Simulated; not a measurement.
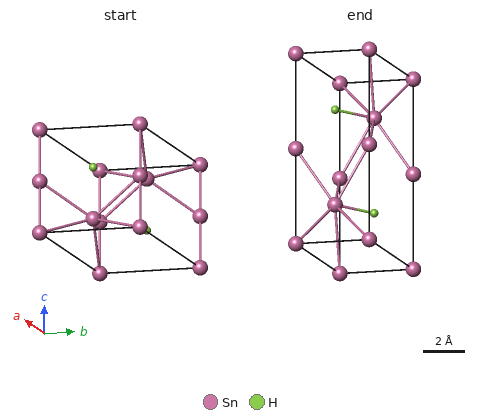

The structure of solid Sn2H (a generated structure, set up in P6_3/mmc) before (left) and after (right) a relaxation, at one scale.

Style: ball-and-stick. Shown: the cell of the calculation, from a free direction.

Level of theory: DFT PBE, scalar-relativistic, plane waves, PAW. Settings: plane-wave cutoff 420 eV; k-point mesh 12 × 12 × 6; occupations gaussian; smearing width 0.1 eV; no spin polarisation; cell and atoms relaxed; force threshold 0.01 eV/Å; at most 80 steps.

> Summarise the run.

The atoms keep their places relative to the cell (all moves are under 0.005 Å). The drawn cell changes as follows: a = b 4.943 → 3.619 Å (−26.8 %), c 5.825 → 10.756 Å (+84.7 %); the volume changes by −1.0 %. Near-neighbour distances that change, for instance: Sn–Sn 2.912 → 5.378 Å, H–Sn 2.854 → 2.090 Å, Sn–Sn 3.204 → 3.406 Å. New near contacts form: H–Sn (2.85 → 2.09 Å). Bond angles that change, for instance: Sn–Sn–Sn 101.0° → 64.2°, Sn–Sn–Sn 79.0° → 115.8°, Sn–Sn–Sn 127.1° → 144.3°. The space group stays P6_3/mmc (No. 194). The energy falls by 205 meV per atom in 27 accepted moves (32 points after the start). All forces vanish by symmetry, so only the cell relaxes. Pressure: 0.16 GPa at the start and 0.00 GPa at the end. The line search rejected the trial step at point 7 of the run, counted from 0. The SCF was repeated 4 times at an unchanged geometry on a basis and grid sized afresh for the cell, which shifted the energy by 14.6 meV per atom at most. The run took 12 min on 1 thread of Intel(R) Xeon(R) Processor @ 2.70GHz, on a shared host, peak memory 0.58 GiB.
